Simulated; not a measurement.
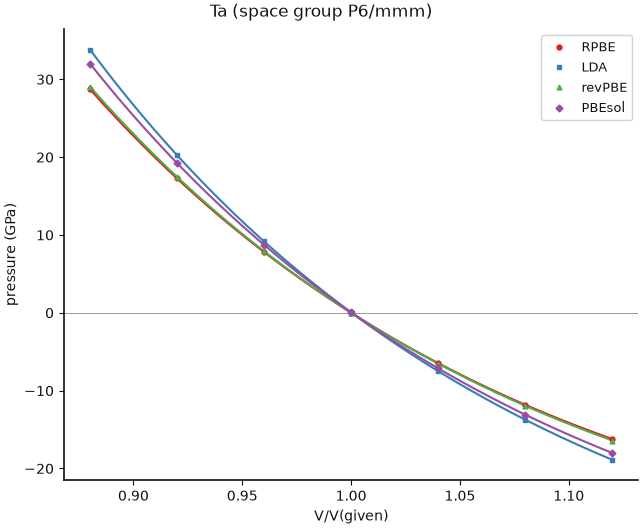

The picture above shows the pressure against V/V(given), with one curve for each functional, for Ta (space group P6/mmm).

Method: plane-wave DFT, scalar-relativistic PAW made under PBE with cores redone for the functional, no dispersion; the given relaxed cell is scaled uniformly, energy at zero smearing counts from the unscaled cell, pressure at the given Fermi-Dirac smearing is positive in compression. All runs: no spin polarisation.

```json
{"setting": "wave cutoff", "value": "420 eV"}
{"setting": "smearing width", "value": "0.1 eV"}
{"setting": "k mesh", "value": "9×9×13"}
```

V(given) differs: RPBE 18.99 Å³/atom, LDA 17.53 Å³/atom, revPBE 18.89 Å³/atom, PBEsol 18.00 Å³/atom.

Give the values behind the plot as a table.

RPBE:
```json
{"V/V(given)": "0.88", "pressure (GPa)": "28.74"}
{"V/V(given)": "0.92", "pressure (GPa)": "17.27"}
{"V/V(given)": "0.96", "pressure (GPa)": "7.81"}
{"V/V(given)": "1.00", "pressure (GPa)": "0.00"}
{"V/V(given)": "1.04", "pressure (GPa)": "-6.47"}
{"V/V(given)": "1.08", "pressure (GPa)": "-11.82"}
{"V/V(given)": "1.12", "pressure (GPa)": "-16.23"}
```

LDA:
```json
{"V/V(given)": "0.88", "pressure (GPa)": "33.83"}
{"V/V(given)": "0.92", "pressure (GPa)": "20.26"}
{"V/V(given)": "0.96", "pressure (GPa)": "9.17"}
{"V/V(given)": "1.00", "pressure (GPa)": "0.05"}
{"V/V(given)": "1.04", "pressure (GPa)": "-7.50"}
{"V/V(given)": "1.08", "pressure (GPa)": "-13.74"}
{"V/V(given)": "1.12", "pressure (GPa)": "-18.89"}
```

revPBE:
```json
{"V/V(given)": "0.88", "pressure (GPa)": "29.07"}
{"V/V(given)": "0.92", "pressure (GPa)": "17.47"}
{"V/V(given)": "0.96", "pressure (GPa)": "7.91"}
{"V/V(given)": "1.00", "pressure (GPa)": "0.00"}
{"V/V(given)": "1.04", "pressure (GPa)": "-6.54"}
{"V/V(given)": "1.08", "pressure (GPa)": "-11.95"}
{"V/V(given)": "1.12", "pressure (GPa)": "-16.41"}
```

PBEsol:
```json
{"V/V(given)": "0.88", "pressure (GPa)": "32.03"}
{"V/V(given)": "0.92", "pressure (GPa)": "19.24"}
{"V/V(given)": "0.96", "pressure (GPa)": "8.73"}
{"V/V(given)": "1.00", "pressure (GPa)": "0.04"}
{"V/V(given)": "1.04", "pressure (GPa)": "-7.14"}
{"V/V(given)": "1.08", "pressure (GPa)": "-13.09"}
{"V/V(given)": "1.12", "pressure (GPa)": "-18.01"}
```

Timing: 28 timed runs behind this (inputs of 3 atoms) took 2 to 3.8 s of wall time each (median 2.4 s), on 2 threads of Arm Neoverse V1 or Arm Neoverse V2 (where recorded). Among them: RPBE equation of state (7 runs), 2.1 to 3.4 s each; revPBE equation of state (7 runs), 2 to 3.5 s each; PBEsol equation of state (7 runs), 2.2 to 3.8 s each. Each time covers all that its run computed. Some hosts were shared, and the program was a development build.
